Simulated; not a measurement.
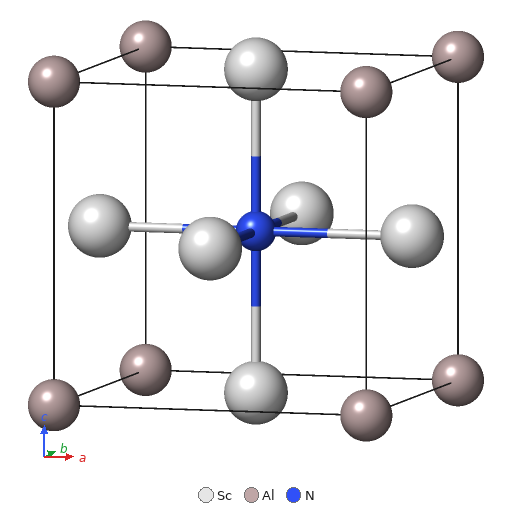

System: Sc₃AlN, space group Pm-3m (No. 221) (cell built by us, not taken from a database). The picture shows the conventional cell.

Input of the run:
```
crystal:
  lattice:
    - [4.4175728337, 0.0, 0.0]
    - [0.0, 4.4175728337, 0.0]
    - [0.0, 0.0, 4.4175728337]
  atoms:
    - { symbol: Sc, position: [0.5, 0.5, 0.0] }
    - { symbol: Sc, position: [0.0, 0.5, 0.5] }
    - { symbol: Sc, position: [0.5, 0.0, 0.5] }
    - { symbol: Al, position: [0.0, 0.0, 0.0] }
    - { symbol: "N", position: [0.5, 0.5, 0.5] }
basis:
  ecutwfc: 420
kpoints:
  mp_grid: { grid: [8, 8, 8] }
hamiltonian:
  xc: pbe
scf:
  occupations: { method: fermi_dirac, width: 0.15 }
output:
  eigenvalues: true
phonons:
  method: dfpt
  eigenvectors: true
```

Run as:
```bash
dft run input.yaml --threads 2 --pin off --max-ram 7168MiB --backend cpu --events-out ev --progress --plain --runs-dir out
```

How it was computed, with an electronic-structure code: harmonic phonon frequencies at the zone centre with atoms at rest in the given cell, without the long-range term of polar modes, the three translations left out, imaginary frequencies are negative; plane waves with PAW datasets, Γ-centred k mesh. Level: PBE, no spin polarisation.

- wave cutoff: 420 eV
- k mesh: 8×8×8
- occupations: Fermi–Dirac
- smearing width: 0.15 eV
- pressure: 0 GPa
- phonon method: linear response

Predict the zone-centre optical phonon frequencies (the three acoustic modes are left out).

No frequency is imaginary, so the structure is stable to these displacements (zone-boundary modes weren't tested here). The highest mode lies at 484.2 cm⁻¹. The optical modes lie at 215.9 (×3), 231.2 (×3), 283.0 (×3), 484.2 (×3) cm⁻¹.

```tsv
frequency (cm⁻¹)
215.9
215.9
215.9
231.2
231.2
231.2
283.0
283.0
283.0
484.2
484.2
484.2
```

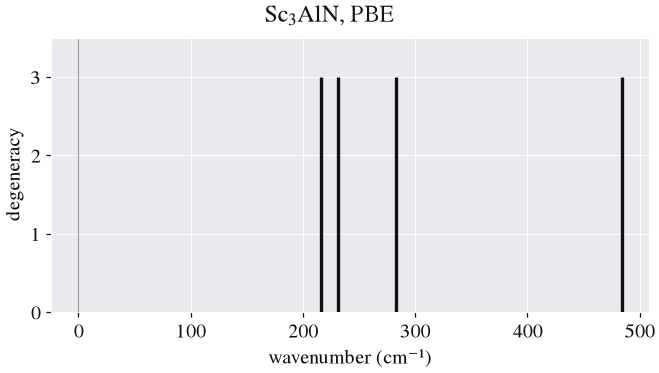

Keep in mind: metal sensitive to the k mesh; no spin polarisation, a magnetic state may lie lower.

Run time: the PBE phonon run behind this took 76 s on 2 threads of Arm Neoverse V2, with a peak memory of 1.3 GiB. The host was shared, so the time is rough. The program was a development build.
